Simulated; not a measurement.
# What a change does: geometry relaxation on Co2Si3

System: Co2Si3 (P-3m1, 5 atoms in the cell).
Method of run A: DFT PBE, scalar-relativistic, plane waves, PAW, no spin polarisation.

The structure was built on a prototype by a generator; it need not be a known phase. Text and figures count atoms from 1; the logs count them from 0 in places.

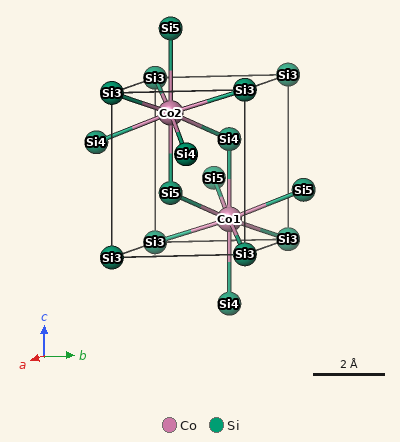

Fig. 1: The starting structure (ball-and-stick view of the cell of the calculation, seen slightly off an axis; bonded neighbours outside the cell are drawn too; atoms are numbered from 1 in the order of the input).

## The input, run A
```yaml
crystal:
  lattice:
    - [3.83581649, 0.0, 0.0]
    - [-1.917908245, 3.3219145246, 0.0]
    - [0.0, 0.0, 4.6848755824]
  atoms:
    - { symbol: Co, position: [0.3333333333, 0.6666666667, 0.1582096384] }
    - { symbol: Co, position: [0.6666666667, 0.3333333333, 0.8417903616] }
    - { symbol: Si, position: [0.0, 0.0, 0.0] }
    - { symbol: Si, position: [0.3333333333, 0.6666666667, 0.6450783458] }
    - { symbol: Si, position: [0.6666666667, 0.3333333333, 0.3549216542] }
basis:
  ecutwfc: 420
kpoints:
  mp_grid: { grid: [12, 12, 8] }
hamiltonian:
  xc: pbe
scf:
  occupations: { method: gaussian, width: 0.1 }
output:
  forces: true
  stress: true
  eigenvalues: true
relax:
  adjacent_minimum: "off"
  f_tol: 0.01
  max_steps: 80
  cell: { stress_tol: 0.05 }
```

Command:
```bash
dft run input.yaml --threads 1 --pin off --max-ram 2560MiB --backend cpu --events-out ev --progress --plain --runs-dir out
```

Hardware: 1 thread of Intel Xeon (Granite Rapids), 192 GiB of memory available, shared host.

## Output, shortened to warnings, some set-up lines, iterations and results (run A)
```
Basis set: ecut = 420 eV, 1143 PW (Γ), exchange–correlation on 54×54×64 points (8 copies of the dense FFT grid, shifted against one another)
Symmetry: 12 space group operations
k-points: 131 of 1152
Initial density: superposition of atomic densities (neutral atoms: chi_scale 0, normalization atom), corrected by the library's trained network
[...]
SCF iter   1: F=—  HF=-12162.036583 eV  |F-HF|=—  |Δ(HF+E_count)|=         —  Δρ=4.00e-3  dr2=8.07e-3  ethr=1.77e-3  ⟨swp⟩=6.0  Hψ=16230  notcnv=0
SCF iter   2: F=—  HF=-12162.036334 eV  |F-HF|=—  |Δ(HF+E_count)|=   2.49e-4  Δρ=2.50e-3  dr2=2.59e-3  ethr=1.75e-5  ⟨swp⟩=2.1  Hψ=6339  notcnv=0
SCF iter   3: F=—  HF=-12162.035919 eV  |F-HF|=—  |Δ(HF+E_count)|=   4.15e-4  Δρ=1.02e-3  dr2=5.86e-4  ethr=5.64e-6  ⟨swp⟩=2.1  Hψ=5083  notcnv=0
SCF iter   4: F=—  HF=-12162.035846 eV  |F-HF|=—  |Δ(HF+E_count)|=   7.29e-5  Δρ=3.23e-4  dr2=3.96e-5  ethr=1.27e-6  ⟨swp⟩=2.5  Hψ=5394  notcnv=0
SCF iter   5: F=—  HF=-12162.035747 eV  |F-HF|=—  |Δ(HF+E_count)|=   9.96e-5  Δρ=1.41e-4  dr2=9.24e-6  ethr=8.60e-8  ⟨swp⟩=1.3  Hψ=3946  notcnv=0
[... 24 lines ...]
SCF iter   4: F=—  HF=-12162.037396 eV  |F-HF|=—  |Δ(HF+E_count)|=  2.13e-10  Δρ=1.12e-6  dr2=1.06e-9  ethr=4.25e-12  ⟨swp⟩=2.3  Hψ=6556  notcnv=0
SCF iter   5: F=—  HF=-12162.037396 eV  |F-HF|=—  |Δ(HF+E_count)|=  1.95e-10  Δρ=5.34e-7  dr2=2.59e-10  ethr=2.29e-12  ⟨swp⟩=1.1  Hψ=3747  notcnv=0
SCF iter   6: F=-12162.037396 eV  HF=-12162.037396 eV  |F-HF|=1.82e-12  |Δ(HF+E_count)|=  7.46e-11  Δρ=9.78e-8  dr2=2.37e-12  ethr=1.00e-12  ⟨swp⟩=3.3  Hψ=14768  notcnv=0
SCF 4 converged in 6 iterations: F = -12162.037396 eV  dr2 = 2.37e-12
relax step   4: F+E_penalty+E_count = -12162.03739638 eV  Δ(F+E_penalty+E_count) = -6.538e-5 eV  max|allowed force component| = 4.854e-3 eV/Å  Δτ_max = 0.0000 Å  P = -0.009 …
basis re-selected at this cell: Δ(F+E_penalty+E_count) = -6.538e-5 eV, ΔP = +0.002 GPa vs the last step (what re-selecting the basis moved, of the pressure what is left beyond the Pulay correction that the steps carried, after the strain that the cell walked since its last selection, with what the …
SCF converged after 6 iterations
Free energy (F): -12162.037396 eV
Harris-Foulkes:  -12162.037396 eV  (|F-HF|=1.82e-12)
Internal energy: -12162.028339 eV  (E = F + TS)
E sigma→0 (E₀):  -12162.032868 eV
Entropy (-TS):   -0.009057 eV (-1.811 meV/atom)
Fermi energy:    15.087359 eV
--- Per-component energies (eV) ---
  E_band       = -529.552237
  E_kinetic    = 1050.354223
  E_local      = -8079.911310  (includes V_loc(G=0)·N_el)
  E_nonlocal   = 982.581697
  E_hartree    = 3535.431252
  E_xc         = -491.464360
  E_vxc        = -561.627190  (∫ρ·V_xc dr)
  E_paw        = -4571.815168  (= ΣΔE_a)
  E_vpaw       = -991.812307  (= ΣTr[D̂ρ^β])
  E_aug_tail   = 0.000192  (compensation charges beyond the density's cutoff)
  E_ewald      = -4587.204864
  E_smearing   = -0.009057  (= −TS)
  E_closure    = 0.000000  (closes the sum)
  Σ components = -12162.037396   (vs F -12162.037396, Δ=0.00e0)
--- Forces (eV/Å), atoms counted from 1 ---
  atom   1  Co     0.00000000    -0.00000000    -0.00485391
  atom   2  Co     0.00000000     0.00000000     0.00485391
  atom   3  Si     0.00000000    -0.00000000     0.00000000
  atom   4  Si    -0.00000000     0.00000000    -0.00189188
  atom   5  Si     0.00000000    -0.00000000     0.00189188
  max |Σ_I F_I| component: 1.05e-30 eV/Å
--- Stress (GPa, compression-positive) ---
       -0.018982       0.000000       0.000000
        0.000000      -0.018982      -0.000000
        0.000000      -0.000000       0.011493
  P = ⅓ Tr σ = -0.0088 GPa (-0.088 kbar)
--- Relaxed structure (3 steps of the walk, 3 accepted, 1 SCFs on fresh bases) ---
  F+E_penalty+E_count = -12162.03739638 eV   max|allowed force component| = 4.854e-3 eV/Å   (the final SCF, on the basis selected at the relaxed cell)
  cell:  # Å, volume = 59.7958 Å³
    - [3.847897206971774, -3.7804792392373576e-34, -7.161763622169833e-19]
    - [-1.923948603485887, 3.3323767323887448, 3.5808818110849163e-19]
    - [-8.747022076752175e-19, -5.771611768913306e-35, 4.663297712694634]
  atoms:
[...]
```

The input of run B differs as follows (lines with − go, lines with + come):
```diff
+  max_iter: 60
+magnetization:
+  spin_polarized: true
+  initial_magnetization: 1
```

How does run B compare with run A?

The energy is the same within 0.01 meV per atom. With spin allowed, the absolute moment of the cell comes to 0.00 μB. The SCF takes 41 iterations over all geometry steps against 26. On the same kind of shared host run B took about 2.7 times as long. The two runs start from different initial densities, which also moves the count.

## Output, shortened to warnings, some set-up lines, iterations and results (run B)
```
WARN: the starting moments were not kept: the SCF closed with an absolute magnetisation of 1.8e-6 μB, where they sum to 1 μB in size (5 sites). That is at most 0.1 of that sum. Measured as dr2_m measures the in/out step, that magnetisation stands 3.2e-12 eV from none, at or under the dr2_threshold of 1.0e-7 eV: it is no larger than a step whose dr2_m would equal this threshold. The system may …
Basis set: ecut = 420 eV, 1143 PW (Γ), exchange–correlation on 54×54×64 points (8 copies of the dense FFT grid, shifted against one another)
Symmetry: 12 space group operations
k-points: 131 of 1152
Initial density: superposition of atomic densities (chi_scale 0.1, normalization cell)
[...]
SCF iter   1: F=—  HF=-12152.249530 eV  |F-HF|=—  |Δ(HF+E_count)|=         —  Δρ=3.59e-2 (↑2.29e-2 ↓3.59e-2)  dr2=1.74e0  dr2_m=7.55e-2  M=1.000 μB ∫|m|=1.000 μB  β_m=0.30  …
SCF iter   2: F=—  HF=-12156.056553 eV  |F-HF|=—  |Δ(HF+E_count)|=         —  Δρ=2.76e-2 (↑2.05e-2 ↓2.76e-2)  dr2=1.85e0  dr2_m=9.12e-2  M=0.151 μB ∫|m|=0.205 μB  β_m=0.30  …
SCF iter   3: F=—  HF=-12158.870643 eV  |F-HF|=—  |Δ(HF+E_count)|=    2.81e0  Δρ=2.38e-2 (↑1.68e-2 ↓2.38e-2)  dr2=1.62e0  dr2_m=4.46e-2  M=0.158 μB ∫|m|=0.202 μB  β_m=0.44  …
SCF iter   4: F=—  HF=-12162.143057 eV  |F-HF|=—  |Δ(HF+E_count)|=    3.27e0  Δρ=1.93e-2 (↑1.93e-2 ↓1.42e-2)  dr2=3.66e-1  dr2_m=5.60e-3  M=0.108 μB ∫|m|=0.163 μB  β_m=0.51  …
SCF iter   5: F=—  HF=-12161.927523 eV  |F-HF|=—  |Δ(HF+E_count)|=   2.16e-1  Δρ=4.71e-3 (↑4.58e-3 ↓4.71e-3)  dr2=9.03e-2  dr2_m=2.13e-3  M=0.061 μB ∫|m|=0.125 μB  β_m=0.57  …
[... 39 lines ...]
SCF iter   7: F=—  HF=-12162.037393 eV  |F-HF|=—  |Δ(HF+E_count)|=  4.00e-10  Δρ=6.81e-8 (↑5.87e-8 ↓6.81e-8)  dr2=6.88e-12  dr2_m=1.63e-14  M=0.000 μB ∫|m|=0.000 μB  β_m=0.76 …
SCF iter   8: F=—  HF=-12162.037393 eV  |F-HF|=—  |Δ(HF+E_count)|=  4.91e-11  Δρ=3.24e-8 (↑3.18e-8 ↓3.24e-8)  dr2=1.97e-12  dr2_m=6.91e-17  M=0.000 μB ∫|m|=0.000 μB  β_m=0.85 …
SCF iter   9: F=-12162.037393 eV  HF=-12162.037393 eV  |F-HF|=3.64e-12  |Δ(HF+E_count)|=  7.28e-12  Δρ=3.35e-9 (↑3.35e-9 ↓3.30e-9)  dr2=1.07e-14  dr2_m=6.06e-17  M=-0.000 μB …
SCF 4 converged in 9 iterations: F = -12162.037393 eV  dr2 = 1.07e-14
relax step   4: F+E_penalty+E_count = -12162.03739347 eV  Δ(F+E_penalty+E_count) = -6.225e-5 eV  max|allowed force component| = 5.188e-3 eV/Å  Δτ_max = 0.0000 Å  P = -0.006 …
basis re-selected at this cell: Δ(F+E_penalty+E_count) = -6.225e-5 eV, ΔP = +0.003 GPa vs the last step (what re-selecting the basis moved, of the pressure what is left beyond the Pulay correction that the steps carried, after the strain that the cell walked since its last selection, with what the …
SCF converged after 9 iterations
Magnetization: -0.0000 μB (23.0000 up, 23.0000 down)
Absolute magnetization: 0.0000 μB (∫|ρ↑−ρ↓|, with the PAW one-centre terms)
Spin contamination: 0.0000 ħ² per cell (⟨S²⟩ above its minimum at these occupations)
Per-site moments (μB) at R_I (Å): [(-6.817526474241854e-9, 0.9383348719877951), (-6.817526192158337e-9, 0.9383348719877951), (9.491224857406401e-11, 0.9650435870431999), (3.081685625615389e-10, 0.9383348719877951), (3.0816864951897014e-10, 0.9383348719877951)]
Free energy (F): -12162.037393 eV
Harris-Foulkes:  -12162.037393 eV  (|F-HF|=3.64e-12)
Internal energy: -12162.028336 eV  (E = F + TS)
E sigma→0 (E₀):  -12162.032865 eV
Entropy (-TS):   -0.009057 eV (-1.811 meV/atom)
Fermi energy:    15.087638 eV
--- Per-component energies (eV) ---
  E_band       = -529.541065
  E_kinetic    = 1050.356661
  E_local      = -8079.840710  (includes V_loc(G=0)·N_el)
  E_nonlocal   = 982.582260
  E_hartree    = 3535.401199
  E_xc         = -491.465201
  E_vxc        = -561.628319  (∫ρ·V_xc dr)
  E_paw        = -4571.815924  (= ΣΔE_a)
  E_vpaw       = -991.813546  (= ΣTr[D̂ρ^β])
  E_aug_tail   = 0.000192  (compensation charges beyond the density's cutoff)
  E_ewald      = -4587.246813
  E_smearing   = -0.009057  (= −TS)
  E_closure    = 0.000000  (closes the sum)
  Σ components = -12162.037393   (vs F -12162.037393, Δ=0.00e0)
--- Forces (eV/Å), atoms counted from 1 ---
  atom   1  Co     0.00000000     0.00000000    -0.00518838
  atom   2  Co    -0.00000000     0.00000000     0.00518838
  atom   3  Si     0.00000000    -0.00000000     0.00000000
  atom   4  Si     0.00000000    -0.00000000    -0.00181489
  atom   5  Si     0.00000000     0.00000000     0.00181489
  max |Σ_I F_I| component: 1.85e-17 eV/Å
--- Stress (GPa, compression-positive) ---
       -0.015678       0.000000       0.000000
        0.000000      -0.015678       0.000000
        0.000000       0.000000       0.013860
  P = ⅓ Tr σ = -0.0058 GPa (-0.058 kbar)
[...]
```

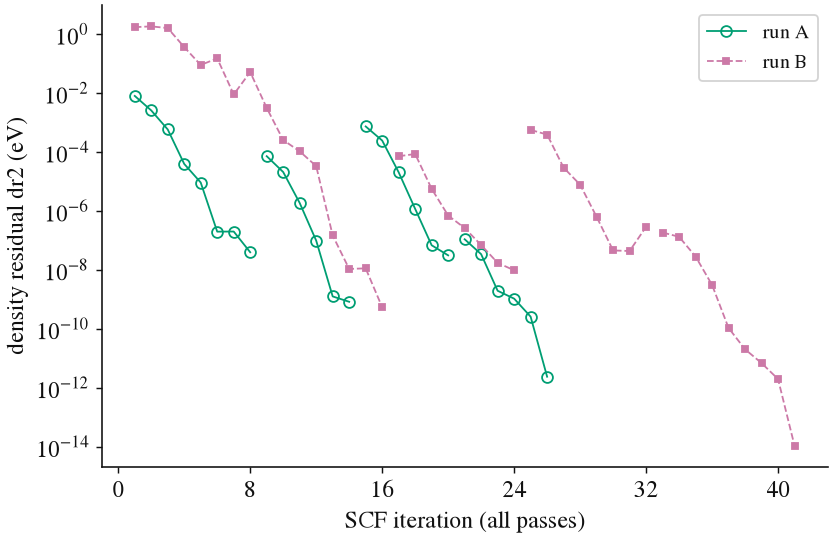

Fig. 2: Convergence of the two runs: density residual dr2 against the SCF iteration. A break in a curve parts two SCF passes. Run A takes 26 iterations in all, and run B takes 41.

## The two runs side by side

| quantity | run A | run B |
| --- | --- | --- |
| outcome | converged | converged |
| free energy per atom (eV) | −2432.4075 | −2432.4075 |
| energy per atom, smearing taken to zero (eV) | −2432.4066 | −2432.4066 |
| gap on the mesh (eV) | 0.00 | 0.00 |
| pressure (GPa) | −0.01 | −0.01 |
| largest force (eV/Å) | 0.005 | 0.005 |
| SCF iterations | 26 | 41 |
| irreducible k-points | 131 | 131 |
| net moment of the cell (μB) | – | 0.00 |
| absolute moment of the cell (μB) | – | 0.00 |
| wall time (shared host) | 24 s | 66 s |

For run A: The run has no spin polarisation, so a magnetic state may lie lower. For run B: This input holds a deliberate fault: a spin that needn't suit the system (`magnetization`). It hardly changed the energy here: the run converged to that of the sound run within 1 meV per atom. Warnings: starting moments were lost or changed.
